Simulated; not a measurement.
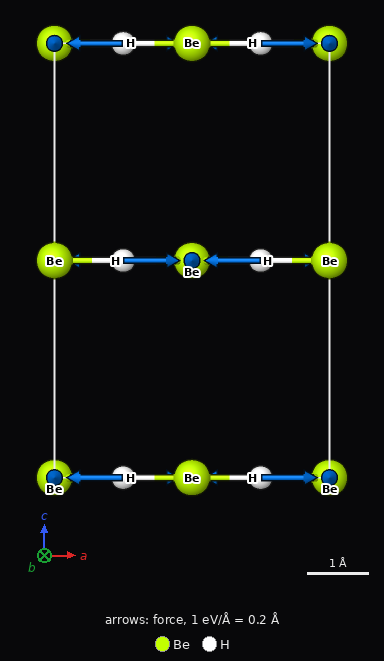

Starting geometry of a crystal of Be$_{3}$H$_{2}$ (built on the random type) (coarse preliminary run) with the computed forces as blue arrows. The picture is a ball-and-stick view of the conventional cell (4 times the calculation's cell), seen along the b axis. Lengths and directions refer to the drawn axes.

Case: random cell with space group Fmmm (No. 69).

Level of theory: DFT PBE, scalar-relativistic, plane waves, PAW. Set-up: plane-wave cutoff 420 eV; k-point mesh 6 × 6 × 6; occupations gaussian; smearing width 0.1 eV; no spin polarisation; cell and atoms relaxed; force threshold 0.04 eV/Å; at most 70 steps.

### Is this structure relaxed? If not, where do the atoms go?

It isn't relaxed: the largest force vector, on Be atoms, is 7.67 eV/Å. The final displacements follow the starting forces only in part (cosine between the two patterns 0.72). The largest moves relative to the cell, 1.02 Å, are those of H atoms. Largest moves by element: H 1.02 Å, Be 0.26 Å. The drawn cell changes as follows: a 4.546 → 8.276 Å (+82.1 %), b 5.046 → 6.420 Å (+27.2 %), c 7.177 → 3.694 Å (−48.5 %); the volume changes by +19.2 %. Among the contacts that change: Be–H 1.136 → 3.086 Å, Be–Be 1.496 → 2.164 Å, Be–H 1.532 → 1.483 Å. Near contacts open: Be–Be (1.50 → 2.16 Å), Be–H (1.14 → 3.09 Å). Among the angles between lasting bonds that change: H–Be–H 95.8° → 90.3°, Be–H–Be 84.2° → 89.7°. The space group stays Fmmm (No. 69). Over 27 accepted moves (29 points after the start) the energy falls by 8.332 eV per cell of the calculation. Largest force component: 7.7 eV/Å at the start, 0.0019 eV/Å at the end. The pressure goes from 44.27 to 0.06 GPa. At 2 points the geometry stayed and the basis and grid were re-selected for the new cell (energy shift of 0.141 eV per cell of the calculation at most each time).

The PBE cell relaxation behind this (5 atoms in its input) needed 22 s of wall time on one thread of Intel Xeon 6975P-C (Granite Rapids), with a peak memory of 0.37 GiB. Launch command: `dft run input.yaml --threads 1 --pin off --max-ram 2560MiB --backend cpu --events-out ev --progress --plain --runs-dir out`. The host was shared, and the program was a development build.
